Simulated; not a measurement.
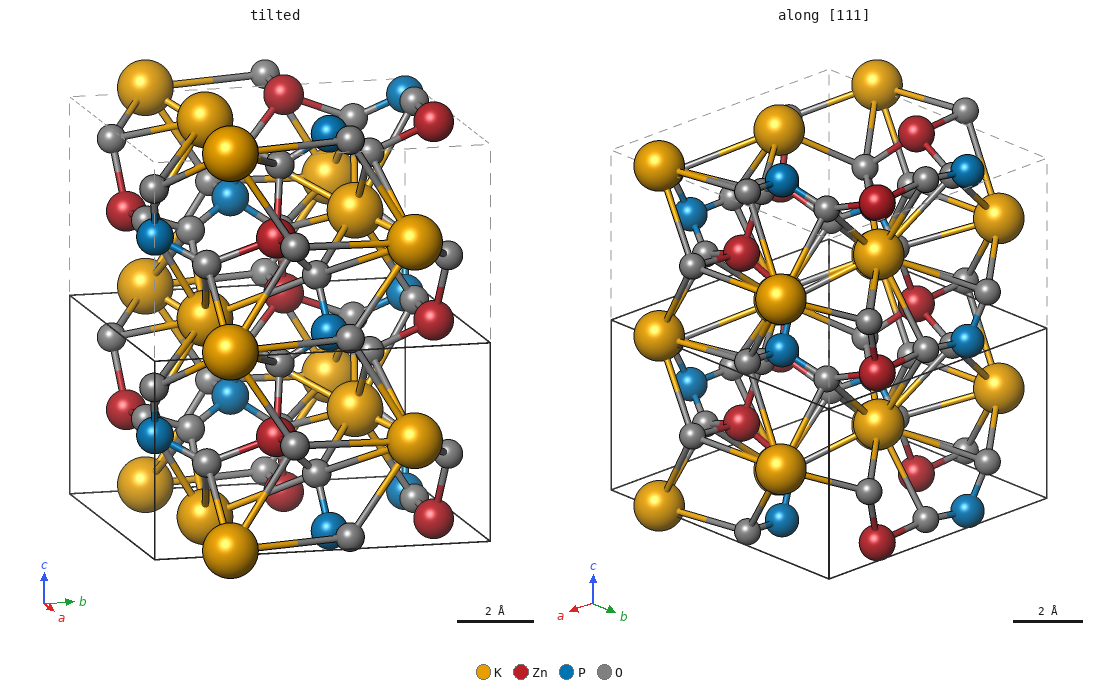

A ball-and-stick picture of a crystal structure, seen slightly off an axis and along [111]. Solid lines give the conventional unit cell, repeated here 1×1×2 times.

In words:

- Its composition is KZnPO4.
- It is primitive orthorhombic, space group Pna2_1 (No. 33).
- Cell content: 4 K, 4 Zn, 4 P, 16 O, that is 4 formula units.
- With all contacts inside bonding distance counted, the coordination numbers are K 10, Zn 4, P 4 and O 4 to 5 (mean 4.5).

The initial geometry was a structure as deposited in the Crystallography Open Database. Earlier steps of the study may have refined or changed the cell and positions. It was the input of a calculation with the program.

The run behind this (28 atoms in its input) took 2.2 min of wall time on one thread of Arm Neoverse V2. The host was shared, and the program was a development build.
